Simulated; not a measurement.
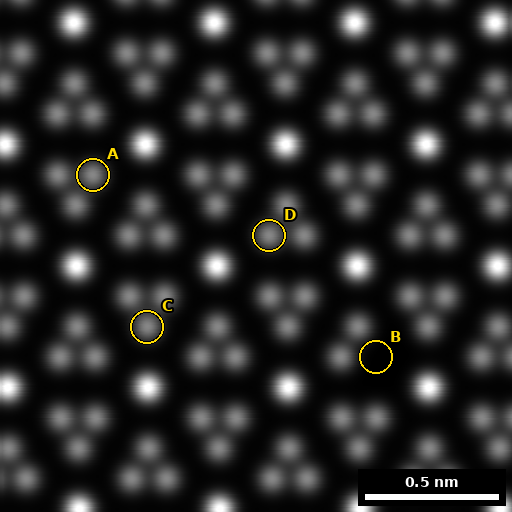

Z-contrast image of Tl (Pm-3n, No. 223) along [111]. Simulated incoherent Z contrast: every atom adds Z^1.7 spread by a probe of 0.87 Å full width; channelling and multiple scattering are left out. The probe carries 15 % of its weight in a tail 2.5 times as wide. A slight drift was added.

The sample is 1 repeat (11.2 Å) thick. One point defect was put into the perfect crystal, without relaxing the atoms around it. Brightness is counted from the darkest point of the image. Host structure: the geometry relaxed with the program, DFT, RPBE, plane waves (420 eV) with PAW, scalar-relativistic; the starting structure was generated, so it need not be a known form of this composition.

### Which ringed column holds the defect, and does it scatter more or less than its equals?

B; it scatters less. The column holds 1 atom (Tl) through the sample, and one Tl atom is missing, so its peak vanishes.

The RPBE relaxation behind this (8 atoms in its input) took 10 s (wall time) on 4 threads of Arm Neoverse V1, with a peak memory of 0.73 GiB. The host was shared, and the program was a development build.
